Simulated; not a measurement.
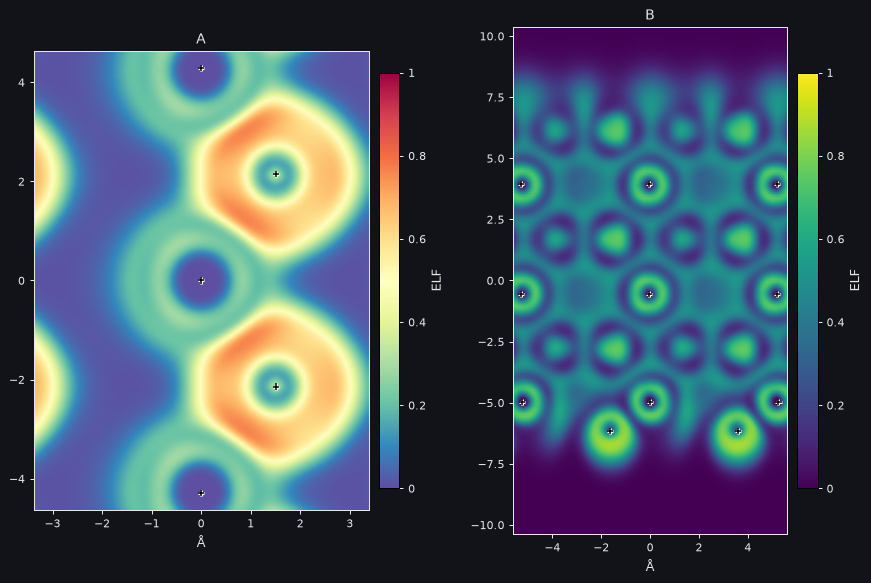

The electron localisation function of 2 systems, each on a plane through atoms (crosses mark nuclei in the plane).

Computed with an electronic-structure code, DFT r2SCAN, scalar-relativistic, plane waves, PAW.

System 1: InAs, the (101) plane of the conventional cell. Space group F-43m; a generated structure, not necessarily the stable one; the program warned that the cutoff is below the recommended one.

System 2: W$_{12}$O (slab), the (11̄0) plane of the calculation cell with its axes reversed, a cut from vacuum to vacuum. Relaxed with some atoms or directions held in place (force components of up to 0.7 eV/Å remain).

```yaml
crystal:
  lattice:
    - [-3.16500, -4.47599, 0.00000]
    - [-1.58250, 2.23799, 0.00000]
    - [0.00000, 0.00000, -32.42796]
  atoms:
    - { symbol: W, position: [0.00000, 0.00000, 0.84581] }
    - { symbol: W, position: [0.50000, 0.00000, 0.84581] }
    - { symbol: W, position: [0.75000, 0.50000, 0.77680] }
    - { symbol: W, position: [0.25000, 0.50000, 0.77680] }
    - { symbol: W, position: [0.00000, 0.00000, 0.70778] }
    - { symbol: W, position: [0.50000, 0.00000, 0.70778] }
    - { symbol: W, position: [0.74976, 0.50321, 0.63871] }
    - { symbol: W, position: [0.25089, 0.49625, 0.63882] }
    - { symbol: W, position: [0.00285, 0.99448, 0.56994] }
    - { symbol: W, position: [0.50030, 0.99534, 0.56863] }
    - { symbol: W, position: [0.76235, 0.46841, 0.50205] }
    - { symbol: W, position: [0.24894, 0.51113, 0.50010] }
    - { symbol: O, position: [0.44773, 0.14946, 0.46506] }
```

Which map belongs to which system?

Panel A is system 1, InAs: the plane holds In and As. In–As (2.62 Å): the ELF peaks at about 0.75 between the atoms; localised, covalent bonding. Panel B is system 2, W$_{12}$O: the plane holds W and O. W–O (2.04 Å): the ELF peaks at about 0.80 in the valence shell of O, 0.6 Å from its nucleus, and drops to about 0.20 between the two atoms.

Of two timed runs behind this (r2SCAN relaxation; inputs of 2 to 13 atoms), the shorter took 9.3 s of wall time and the longer 19 min, on 4 threads of Arm Neoverse N1. Launch command of the longer: `dft run input.yaml --threads 4 --pin off --max-ram 8192MiB --backend cpu --events-out ev --progress --plain --runs-dir out`. The hosts were shared with other jobs. The program was a development build.
